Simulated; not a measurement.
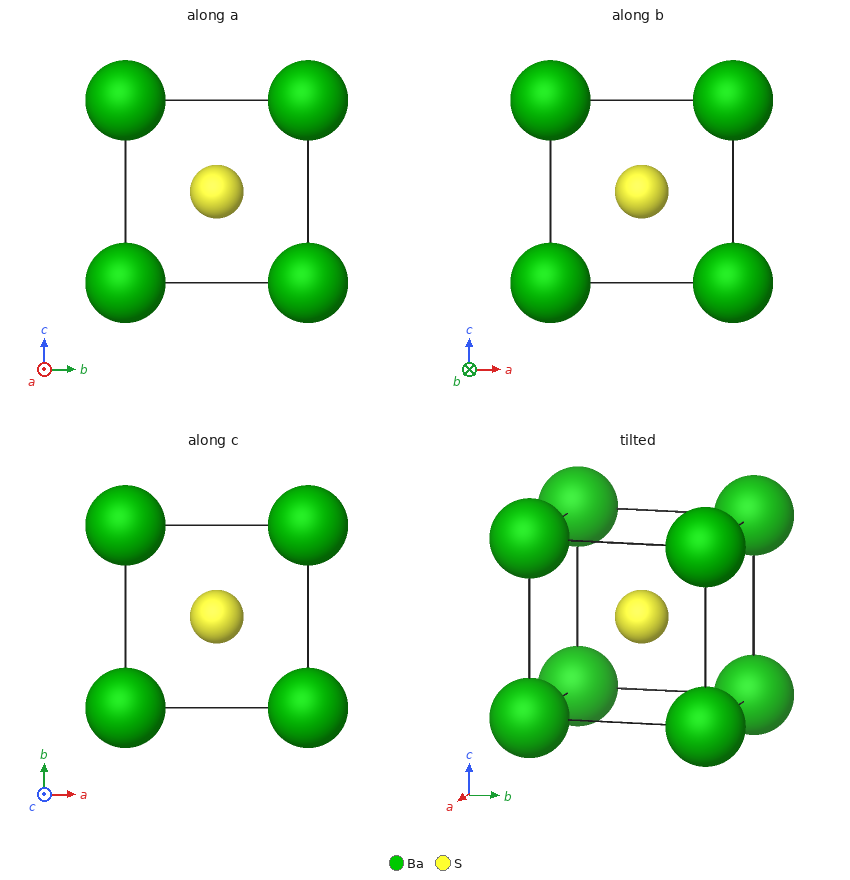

View along the a axis, along the b axis, along the c axis and slightly off an axis, drawn as a spheres-only model. One conventional unit cell is outlined, and atoms on its boundary appear in each equivalent place.

Lattice parameters: a = 3.8411 Å, b = 3.8411 Å, c = 3.8411 Å, α = 90.000°, β = 90.000°, γ = 90.000°.

From the views, write a CIF in P1 with every atom of the cell.

Answer.
```cif
data_structure
_symmetry_space_group_name_H-M 'P 1'
_symmetry_Int_Tables_number 1
_cell_length_a 3.8411
_cell_length_b 3.8411
_cell_length_c 3.8411
_cell_angle_alpha 90.000
_cell_angle_beta 90.000
_cell_angle_gamma 90.000
_cell_volume 56.67
loop_
_atom_site_label
_atom_site_type_symbol
_atom_site_fract_x
_atom_site_fract_y
_atom_site_fract_z
_atom_site_occupancy
Ba1 Ba 0.0000 0.0000 0.0000 1
S1 S 0.5000 0.5000 0.5000 1
```

The model was built from a structure type filled with these elements by a generator (whether the compound takes this form wasn't checked). The cell was then set to another volume. It was the input of a calculation with the program.

Timing: the PBE single point behind this (2 atoms in its input) needed 1.3 s (wall time) on 2 threads of Arm Neoverse V2, with a peak memory of 0.33 GiB. Command: `dft run input.yaml --threads 2 --pin off --max-ram 2662MiB --backend cpu --events-out ev --progress --plain --runs-dir out`. The host was shared, so the time is rough. The program was a development build.
